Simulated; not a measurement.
Band-structure calculation of SrPb

SrPb (slab, 8 atoms in the cell), computed with DFT PBE, scalar-relativistic, plane waves, PAW, no spin polarisation.

It belongs to a series of runs on one base structure; here: bands of the relaxed slab. Figures and captions count atoms from 1; the log counts them from 0 in places.

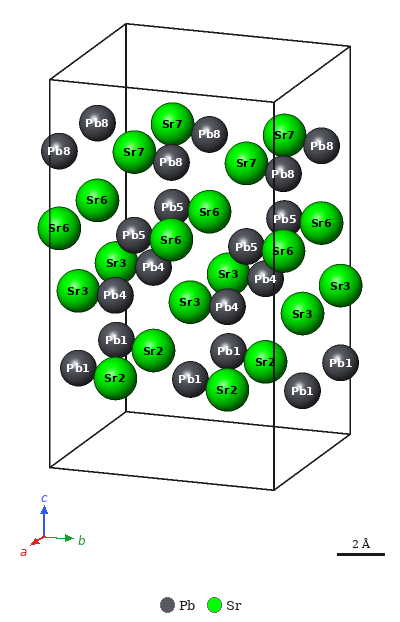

Fig. 1: The structure as given in the input (spheres-only view of the 2 × 2 repeat of the cell, with the vacuum cut short, seen slightly off an axis; atoms are numbered from 1 in the order of the input).

## Key numbers

| quantity | value |
| --- | --- |
| outcome | converged |
| electrons treated | 96 |
| free energy | −61804.5745 eV |
| work function, top face | 4.12 eV |
| work function, bottom face | 4.12 eV |
| Fermi energy | 1.777 eV |
| gap on the k-point mesh | none (metallic) |
| work function (upper face) | 4.12 eV |
| largest force (length of the vector) | 0.006 eV/Å |
| hardware | 2 threads of Arm Neoverse V2, 24 GiB of memory available, shared host |
| wall time | 3.8 min (CPU time 7.6 min) |
| peak memory | 1.8 GiB |

Warnings of the run: the exchange-correlation potential is rough where the density is thin. Spin–orbit coupling is left out, which matters for Pb.

## Input
```yaml
crystal:
  lattice:
    - [4.6985964466, 0.0, 0.0]
    - [0.0, 5.127075799, 0.0]
    - [0.0, 0.0, 25.3107916402]
  atoms:
    - { symbol: Pb, position: [0.25, 0.0, 0.2965240022] }
    - { symbol: Sr, position: [0.75, 0.5, 0.3128900348] }
    - { symbol: Sr, position: [0.25, 0.0, 0.4326124722] }
    - { symbol: Pb, position: [0.75, 0.5, 0.4593106505] }
    - { symbol: Pb, position: [0.25, 0.5, 0.540689351] }
    - { symbol: Sr, position: [0.75, 0.0, 0.5673875088] }
    - { symbol: Sr, position: [0.25, 0.5, 0.6871099694] }
    - { symbol: Pb, position: [0.75, 0.0, 0.7034760111] }
basis:
  ecutwfc: 420
kpoints:
  mp_grid: { grid: [8, 7, 1] }
  band_path:
    path: [[0.5, 0, 0], [0, 0, 0], [0, 0.5, 0], [0.5, 0.5, 0], [0, 0, 0]]
    npoints: 12
hamiltonian:
  xc: pbe
scf:
  occupations: { method: gaussian, width: 0.1 }
  n_extra_bands: 22
output:
  forces: true
  eigenvalues: true
  populations: true
  fatbands: true
  write_density: true
  write_potential: true
  elf: true
  volumetric_format: npy
efield:
  axis: 3
  dipole_correction: true
  ramp_width: 0.04
```

Launched with:
```bash
dft run input.yaml --threads 2 --pin off --max-ram 5632MiB --backend cpu --events-out ev --progress --plain --runs-dir out
```

## The program's output
```
scf.n_extra_bands = 22 over 48 filled bands (N_el = 96.0): the run solves 70 bands
Engine: dft, aarch64-unknown-linux-gnu
Pseudopotentials: kind: paw
Pseudopotential: Pb, paw, valence charge 14, recommended cutoff 420 eV (normal), Pb.paw
Pseudopotential: Sr, paw, valence charge 10, recommended cutoff 420 eV (normal), Sr.paw
Functional definition: PBE
  parameter kappa = 0.804
  parameter beta = 0.06672455060314922
  exchange = pbe_x(kappa = kappa, mu = beta*pi^2/3)
  correlation = pbe_c(beta = beta)
Crystal: 8 atoms, lattice volume = 609.738 Å³
Basis set: ecut = 420 eV, 11931 PW (Γ), exchange–correlation on 64×72×360 points (8 copies of the dense FFT grid, shifted against one another)
Bands: 70, of which v1, the nominal top of the filled ones, is band 48 counted from 1 (47 counted from 0)
Symmetry: 4 space group operations
k-points: 20 of 56
Non-local potential: Pb, projectors of the file, l = 0: 2, l = 1: 2, l = 2: 2, l = 3: 2
Non-local potential: Sr, projectors of the file, l = 0: 3, l = 1: 2, l = 2: 2
PAW form: soft (Blöchl's): semilocal exchange-correlation on the pseudo side does not see the compensation charge
PAW one-centre angular grid: Pb, 590 points (default); XC on 64 Gauss nodes
PAW one-centre angular grid: Sr, 110 points (default); XC on 64 Gauss nodes
Initial density: superposition of atomic densities (neutral atoms: chi_scale 0, normalization atom), corrected by the library's trained network
Initial wavefunctions: pseudopotential atomic-orbital guess
Functional: x = pbe(κ = 0.804, μ = 0.2195149727645171), c = pbe(β = 0.06672455060314922)
SCF iter   1: F=—  HF=-61804.584117 eV  |F-HF|=—  |Δ(HF+E_count)|=         —  Δρ=1.63e-3  dr2=3.23e-1  ethr=1.77e-3  p=-0.000 e·Å  D=-8.27e-9 V/Å  ΔV_dip=0.00 eV  dr2_dipole=1.61e-7  V_vac-E_F(+/−)=4.23/4.23 eV  ⟨swp⟩=11.5  Hψ=9164  notcnv=0  defer=84
efield: sawtooth ramp at fractional position 0.9800 (placed from the atoms, in the widest stretch of the axis that holds none; the zero of the levels goes with the place), width 0.0400; the density the first Hamiltonian is built on has a dipole p = -0.000 e·Å; the dipole correction subtracts the counter field D = -8.27e-9 V/Å, which shifts the + side's vacuum level by +0.00 eV against the − side's; the planar-averaged density in the ramp window peaks in size at 1.4e-5 e/Å³
preconditioner: auto → LDOS  [metal: Δε(μ)=0.017 eV  Ē_g=16.251 eV  σ=0.100 eV  W_gap=0.10  n_scr=96 (ndim 8)  ℏωp=14.1 eV  f_vac=0.438  D(μ)=12.16/eV (n_scr^D=78)  β→1.0]
SCF iter   2: F=—  HF=-61804.575747 eV  |F-HF|=—  |Δ(HF+E_count)|=   8.37e-3  Δρ=8.21e-4  dr2=2.81e-2  ethr=3.36e-4  p=-0.000 e·Å  D=-2.22e-6 V/Å  ΔV_dip=0.00 eV  dr2_dipole=4.14e-7  V_vac-E_F(+/−)=4.15/4.15 eV  ⟨swp⟩=1.1  Hψ=1625  notcnv=0  defer=129
SCF iter   3: F=—  HF=-61804.575223 eV  |F-HF|=—  |Δ(HF+E_count)|=   5.24e-4  Δρ=5.70e-4  dr2=1.01e-2  ethr=2.93e-5  p=-0.000 e·Å  D=-1.61e-6 V/Å  ΔV_dip=0.00 eV  dr2_dipole=4.09e-10  V_vac-E_F(+/−)=4.12/4.12 eV  ⟨swp⟩=2.4  Hψ=1798  notcnv=0  defer=129
SCF iter   4: F=—  HF=-61804.574446 eV  |F-HF|=—  |Δ(HF+E_count)|=   7.77e-4  Δρ=1.52e-4  dr2=6.19e-4  ethr=1.05e-5  p=0.000 e·Å  D=8.55e-7 V/Å  ΔV_dip=-0.00 eV  dr2_dipole=1.14e-8  V_vac-E_F(+/−)=4.12/4.12 eV  ⟨swp⟩=2.5  Hψ=1753  notcnv=0  defer=129
SCF iter   5: F=—  HF=-61804.574460 eV  |F-HF|=—  |Δ(HF+E_count)|=   1.41e-5  Δρ=6.40e-5  dr2=7.35e-5  ethr=6.45e-7  p=0.000 e·Å  D=6.72e-7 V/Å  ΔV_dip=-0.00 eV  dr2_dipole=5.81e-9  V_vac-E_F(+/−)=4.12/4.12 eV  ⟨swp⟩=2.0  Hψ=1637  notcnv=0  defer=129
SCF iter   6: F=—  HF=-61804.574540 eV  |F-HF|=—  |Δ(HF+E_count)|=   8.03e-5  Δρ=3.01e-5  dr2=1.11e-5  ethr=7.65e-8  p=0.000 e·Å  D=2.23e-7 V/Å  ΔV_dip=-0.00 eV  dr2_dipole=1.39e-11  V_vac-E_F(+/−)=4.12/4.12 eV  ⟨swp⟩=2.0  Hψ=1662  notcnv=0  defer=128
SCF iter   7: F=—  HF=-61804.574541 eV  |F-HF|=—  |Δ(HF+E_count)|=   1.45e-6  Δρ=1.22e-5  dr2=2.62e-6  ethr=1.15e-8  p=0.000 e·Å  D=2.81e-8 V/Å  ΔV_dip=-0.00 eV  dr2_dipole=2.91e-10  V_vac-E_F(+/−)=4.12/4.12 eV  ⟨swp⟩=2.0  Hψ=1880  notcnv=0  defer=126
SCF iter   8: F=—  HF=-61804.574542 eV  |F-HF|=—  |Δ(HF+E_count)|=   4.93e-7  Δρ=4.25e-6  dr2=3.34e-7  ethr=2.73e-9  p=0.000 e·Å  D=5.80e-8 V/Å  ΔV_dip=-0.00 eV  dr2_dipole=2.69e-11  V_vac-E_F(+/−)=4.12/4.12 eV  ⟨swp⟩=2.0  Hψ=1854  notcnv=0  defer=126
SCF iter   9: F=-61804.574542 eV  HF=-61804.574542 eV  |F-HF|=3.00e-8  |Δ(HF+E_count)|=   7.28e-9  Δρ=1.58e-6  dr2=5.19e-8  ethr=1.04e-10  p=0.000 e·Å  D=1.47e-8 V/Å  ΔV_dip=-0.00 eV  dr2_dipole=8.22e-12  V_vac-E_F(+/−)=4.12/4.12 eV  ⟨swp⟩=23.9  Hψ=14125  notcnv=0
SCF 1 converged in 9 iterations: F = -61804.574542 eV  dr2 = 5.19e-8
  greatest PAW one-centre occupation: 0.987 electrons in one spin orbital (limit 2), on the Sr atom at site 6 (counted from 0), in its partial waves of l = 0
NSCF: frozen V_eff on 49 k-points
efield: sawtooth ramp at fractional position 0.9800 (kept from the solve that this one continues, or follows in the run), width 0.0400; the density the first Hamiltonian is built on has a dipole p = 0.000 e·Å; the dipole correction subtracts the counter field D = 1.47e-8 V/Å, which shifts the + side's vacuum level by -0.00 eV against the − side's; the planar-averaged density in the ramp window peaks in size at 1.2e-6 e/Å³
WARN: The output density's exchange-correlation potential varies sharply where the density is thin. Do not read a vacuum level from v_tot or v_xc, or from such a field of the output density. On a cell that repeats whose density bears no net charge and no dipole along the vacuum's axis use v_es (v_loc + v_h of the components); under efield.dipole_correction with no amplitude use v_es + v_field, which holds any external_charges[].barrier, or the levels of the report's work_function block, which leave it out; under a non-zero efield.amplitude the vacuum is tilted and has no level; on a cell that repeats and bears such a dipole with no correction it is tilted too, and efield.dipole_correction with no amplitude gives each side of its ramp a level where efield: is served; in a cell that repeats whose density bears a net charge (total_charge, or a fill off its count) it is curved and has none; of a slab under crystal.periodic whose density bears no net charge use v_es, which has a level on each side, short of where the two are joined; of another it falls or rises all the way out and has none; of a slab beside external_charges read slab_vacuum_level instead, which it has where they leave it neutral. The grid or the basis barely resolves most such structure, and the values can differ between equally converged runs; as a rule a tighter scf.convergence.dr2_threshold does not remove it. Where the density itself ripples (under the LDA too) a higher basis.ecutwfc lessens it. The files hold the spikes' plane waves up to the density's cutoff. Files: v_tot_of_output_density and the like, and their columns of v_z.tsv (output.write_potential); v_xc_of_output_density and the like, and their columns of v_comp_z.tsv (output.write_potential_components). Measured: with its Gaussian average of σ = 0.25 Å subtracted twice, the exchange-correlation potential is over 0.1 eV at 1682 of the grid points where the equally averaged density (valence and model cores) is under 1e-3 e/Å³, and 0.644 eV at the most among them, at an averaged density of 1.4e-7 e/Å³. The input density's (outcome.potential() and, of a run that writes arrays, v_tot and v_xc) is over 0.1 eV, so measured, at 49 points of its own thin density, 0.215 eV at the most. See output.write_potential in the manual, Limitations
SCF converged after 9 iterations
Free energy (F): -61804.574542 eV
Harris-Foulkes:  -61804.574542 eV  (|F-HF|=3.00e-8)
Internal energy: -61804.512346 eV  (E = F + TS)
E sigma→0 (E₀):  -61804.543444 eV
Entropy (-TS):   -0.062196 eV (-7.774 meV/atom)
Fermi energy:    1.777181 eV
Dipole field:    D = -0.000002 V/Å  (p = -0.000007 e·Å, saw-weighted, corrected)
Work function:   Φ+ = 4.1211 eV   Φ− = 4.1211 eV
Levels:          The Fermi level and band energies are counted from a zero that moves with the ramp; work functions are not
--- Per-component energies (eV) ---
  E_band       = -1272.672174
  E_kinetic    = 2133.351400
  E_local      = -44036.497910  (includes V_loc(G=0)·N_el)
  E_nonlocal   = 2205.362998
  E_hartree    = 20555.752559
  E_xc         = -1567.721075
  E_vxc        = -1167.482271  (∫ρ·V_xc dr)
  E_paw        = -52410.827079  (= ΣΔE_a)
  E_vpaw       = -1518.934700  (= ΣTr[D̂ρ^β])
  E_aug_tail   = 0.000190  (compensation charges beyond the density's cutoff)
  E_efield     = 0.000000  (sawtooth field / dipole correction)
  E_vefield    = -0.000000  (∫n·V_field dr)
  E_ewald      = 11316.066571
  E_smearing   = -0.062196  (= −TS)
  E_closure    = -0.000000  (closes the sum)
  Σ components = -61804.574542   (vs F -61804.574542, Δ=0.00e0)
--- Forces (eV/Å), atoms counted from 1 ---
  atom   1  Pb     0.00000000     0.00000000     0.00343910
  atom   2  Sr     0.00000000     0.00000000    -0.00057193
  atom   3  Sr     0.00000000     0.00000000    -0.00578962
  atom   4  Pb     0.00000000     0.00000000    -0.00133626
  atom   5  Pb     0.00000000     0.00000000     0.00133659
  atom   6  Sr     0.00000000     0.00000000     0.00579182
  atom   7  Sr     0.00000000     0.00000000     0.00057129
  atom   8  Pb     0.00000000     0.00000000    -0.00344096
  max |Σ_I F_I| component: 2.79e-8 eV/Å
--- Band table (eV; the first three rows and the last of 20) ---
  k-point 0: bands = ["-34.1650", "-34.1650", "-33.9423", "-33.9349", "-16.2271", "-16.2269", "-16.1283", "-16.1282", "-16.0984", "-16.0983", "-16.0101", "-15.9765", "-15.9662", "-15.9501", "-15.9146", "-15.9131", "-14.8199", "-14.6907", "-14.6209", "-14.6137", "-14.5602", "-14.4798", "-14.4659", "-14.4659", "-14.4639", "-14.4631", "-14.4524", "-14.4443", "-14.4437", "-14.4437", "-14.4237", "-14.4044", "-14.4041", "-14.3942", "-14.3942", "-14.3286", "-7.6601", "-6.1641", "-6.1466", "-5.0381", "0.3982", "0.9548", "0.9770", "1.2828", "1.5226", "2.2411", "2.4624", "2.4981", "2.6939", "3.1312", "3.1490", "3.3082", "3.4168", "3.4332", "3.6934", "4.2928", "4.3832", "4.4730", "4.5456", "4.7504", "5.1246", "5.1312", "5.1761", "5.3431", "5.3732", "5.3821", "5.7289", "5.7331", "5.7402", "5.7992"]
  k-point 1: bands = ["-34.1650", "-34.1650", "-33.9422", "-33.9348", "-16.2269", "-16.2266", "-16.1348", "-16.1346", "-16.1022", "-16.1021", "-16.0103", "-15.9829", "-15.9719", "-15.9547", "-15.9174", "-15.9123", "-14.8200", "-14.6876", "-14.6201", "-14.6071", "-14.5589", "-14.4752", "-14.4618", "-14.4614", "-14.4600", "-14.4600", "-14.4544", "-14.4435", "-14.4435", "-14.4435", "-14.4222", "-14.4029", "-14.4027", "-14.3942", "-14.3942", "-14.3293", "-7.6121", "-6.1077", "-6.0935", "-4.9888", "0.0687", "0.6703", "0.9502", "1.2120", "1.5548", "1.5750", "1.8509", "2.4368", "2.5094", "2.9132", "2.9290", "3.2135", "3.7819", "4.0312", "4.1365", "4.2474", "4.4262", "4.5582", "4.5729", "4.6443", "5.3760", "5.4638", "5.4713", "5.5158", "5.6393", "5.7306", "5.8295", "5.9789", "5.9937", "6.1329"]
  k-point 2: bands = ["-34.1648", "-34.1648", "-33.9420", "-33.9347", "-16.2265", "-16.2260", "-16.1494", "-16.1487", "-16.1105", "-16.1104", "-16.0111", "-15.9969", "-15.9842", "-15.9648", "-15.9234", "-15.9107", "-14.8202", "-14.6805", "-14.6182", "-14.5923", "-14.5560", "-14.4650", "-14.4615", "-14.4570", "-14.4551", "-14.4479", "-14.4478", "-14.4419", "-14.4419", "-14.4418", "-14.4188", "-14.3996", "-14.3993", "-14.3944", "-14.3943", "-14.3308", "-7.4995", "-5.9731", "-5.9673", "-4.8717", "-0.6231", "0.2350", "0.5639", "0.9356", "1.0632", "1.2730", "1.6471", "1.7916", "2.5480", "2.5611", "2.6674", "3.6745", "3.7548", "4.2187", "4.4540", "4.4913", "4.6445", "4.7689", "4.8087", "4.9556", "5.4838", "5.6245", "5.7538", "5.7608", "6.0411", "6.1018", "6.3438", "6.5155", "6.5905", "6.6344"]
  k-point 19: bands = ["-34.1635", "-34.1635", "-33.9370", "-33.9370", "-16.2208", "-16.2208", "-16.1420", "-16.1420", "-16.1410", "-16.1410", "-16.0048", "-16.0048", "-15.9851", "-15.9851", "-15.9296", "-15.9296", "-14.7014", "-14.7014", "-14.5973", "-14.5973", "-14.5517", "-14.5517", "-14.4653", "-14.4653", "-14.4533", "-14.4533", "-14.4490", "-14.4490", "-14.4468", "-14.4468", "-14.4002", "-14.4002", "-14.3964", "-14.3964", "-14.3943", "-14.3943", "-6.1811", "-6.1811", "-5.7640", "-5.7640", "-0.0089", "-0.0089", "0.5573", "0.5573", "0.9819", "0.9819", "1.2449", "1.2449", "2.1366", "2.1366", "2.9764", "2.9764", "3.3086", "3.3086", "4.1435", "4.1435", "5.1995", "5.1995", "5.5511", "5.5511", "5.6976", "5.6976", "6.1244", "6.1244", "6.4567", "6.4567", "6.5904", "6.5904", "6.7011", "6.7011"]
--- Löwdin populations: 8 sites ---
  site symbol       q [e]
     0     Pb     15.3269
     1     Sr      8.5061
     2     Sr      8.5181
     3     Pb     15.1085
     4     Pb     15.1085
     5     Sr      8.5181
     6     Sr      8.5061
     7     Pb     15.3269
  spilling = 0.011256 (of n_electrons = 96.000000)
```

## File populations.tsv
```
# site	symbol	l	j	q
# orbitals = lowdin
# n_electrons = 96.000000
# spilling = 0.011256
0	Pb	0_6S	-	1.874258
0	Pb	1_6P	-	3.455871
0	Pb	2_5D	-	9.996819
1	Sr	0_4S	-	1.979248
1	Sr	0_5S	-	0.540224
1	Sr	1_4P	-	5.986634
2	Sr	0_4S	-	1.973095
2	Sr	0_5S	-	0.559021
2	Sr	1_4P	-	5.986029
3	Pb	0_6S	-	1.773824
3	Pb	1_6P	-	3.343368
3	Pb	2_5D	-	9.991313
4	Pb	0_6S	-	1.773824
4	Pb	1_6P	-	3.343369
4	Pb	2_5D	-	9.991313
5	Sr	0_4S	-	1.973095
5	Sr	0_5S	-	0.559022
5	Sr	1_4P	-	5.986029
6	Sr	0_4S	-	1.979248
6	Sr	0_5S	-	0.540224
6	Sr	1_4P	-	5.986634
7	Pb	0_6S	-	1.874258
7	Pb	1_6P	-	3.455872
7	Pb	2_5D	-	9.996819
```

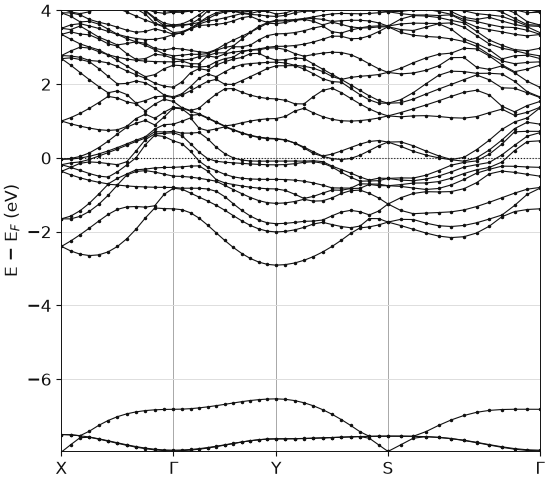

Fig. 2: Band structure along X–Γ–Y–S–Γ, with energies from the Fermi level. Bands cross the Fermi level: a metal at this level of theory.

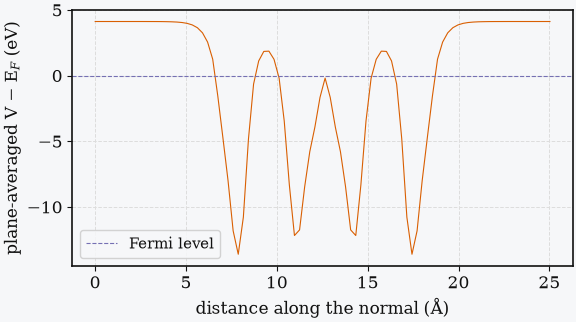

Fig. 3: Plane average of the electrostatic potential energy of an electron across the cell, from the Fermi level. The vacuum level lies 4.12 eV above the Fermi level.

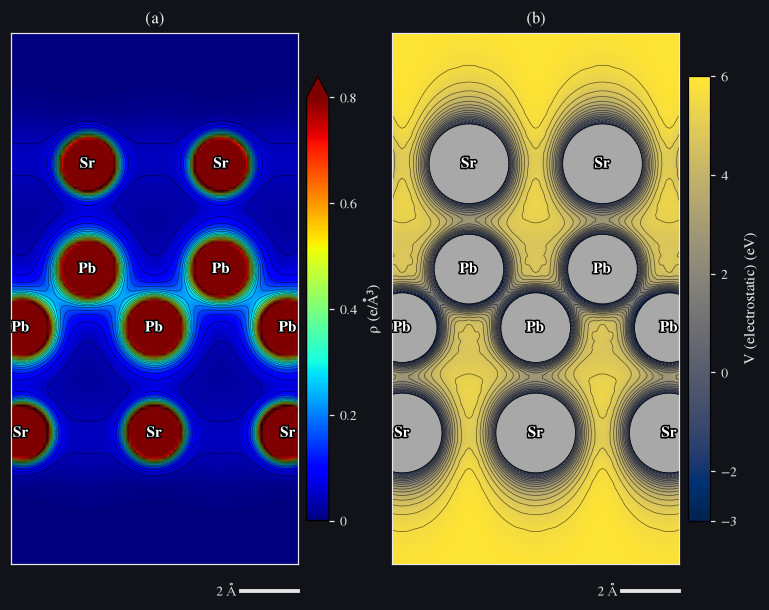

Fig. 4: (a) valence pseudo-density; (b) electrostatic potential energy of an electron on the (010) plane of the calculation cell, a cut from vacuum to vacuum. Grey discs, where drawn, cover atomic cores. Atoms in the plane: Sr and Pb. Pb–Pb (3.12 Å): ρ at the midpoint is about 0.23 e/Å³. Sr–Pb (3.71 Å): ρ at the midpoint is about 0.08 e/Å³, with its minimum of 0.07 e/Å³ about 1.7 Å from Sr. The density dies away to nearly zero in the vacuum. The fields are those of the smooth PAW valence density.
